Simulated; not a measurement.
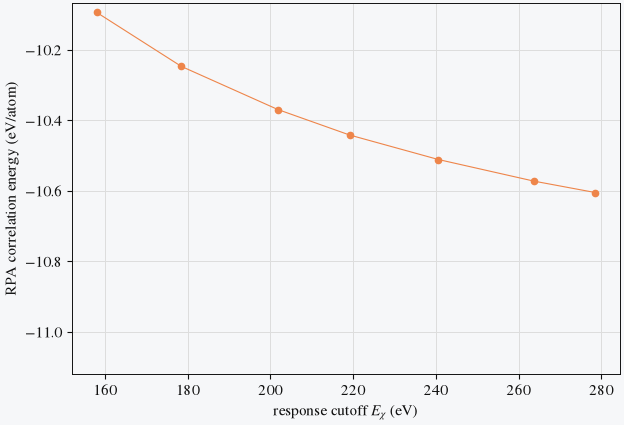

RPA correlation energy at response cutoffs from 158 to 279 eV.
The run: BaS (P1, 2 atoms in the cell), by RPA correlation and exact exchange on PBE orbitals, soft PAW set, first generation; cutoff 420 eV, 406 empty bands, 2×2×2 k-mesh.

> What is the value at infinite cutoff, and how much is still missing at the largest one?

About −10.99 eV per atom by a fit through all points (−10.98 from the last two alone), at the number of bands used. The largest cutoff gives −10.61, so about 380 meV per atom (3.5 %) is still missing. The error falls as the cutoff to the power −3/2.
